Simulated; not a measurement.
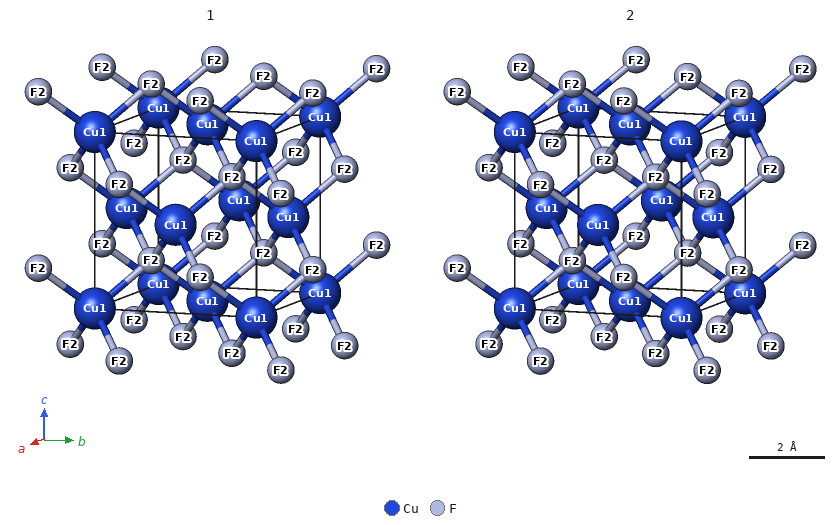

Two geometries of a crystal of CuF (built on the zincblende type) at its r2SCAN-relaxed geometry: one is the relaxed structure, the other was perturbed away from it. A ball-and-stick model of the conventional cell (4 times the calculation's cell), seen slightly off an axis. Lengths and directions refer to the drawn axes.

Theory: DFT, r2SCAN, plane waves, PAW. Set-up: plane-wave cutoff 500 eV; k-point mesh 10 × 10 × 10; occupations fermi dirac; smearing width 0.02 eV; no spin polarisation.

Which is the distorted one, and what does the distortion cost?

Answer. Structure 1 is the perturbed one. The cell is strained by −3.0 % along b and none across it (volume −3.0 %). The atoms were relaxed with r2SCAN under that strain, and this is a single point on that geometry. Near-neighbour distances before and after: Cu–F 2.070 → 2.049 Å. The space group (tolerance 0.01 Å) goes from F-43m (No. 216) to I-4m2 (No. 119). The energy rises by 2.5 meV per atom. Pressure: 0.0 GPa before, 2.4 GPa after. The principal stresses (compression positive) are 2.1 GPa along b and 2.6 GPa across it. All forces vanish by symmetry. It is metallic before and after.

Run times: of two timed runs behind this (r2SCAN single point; inputs of 2 atoms), the shorter took 13 s of wall time and the longer 17 s, on 2 threads (processor not recorded). Launch command: `dft run input.yaml --threads 2 --pin off --max-ram 2211MiB --backend cpu --events-out ev --progress --plain --runs-dir out`. The program was a development build.
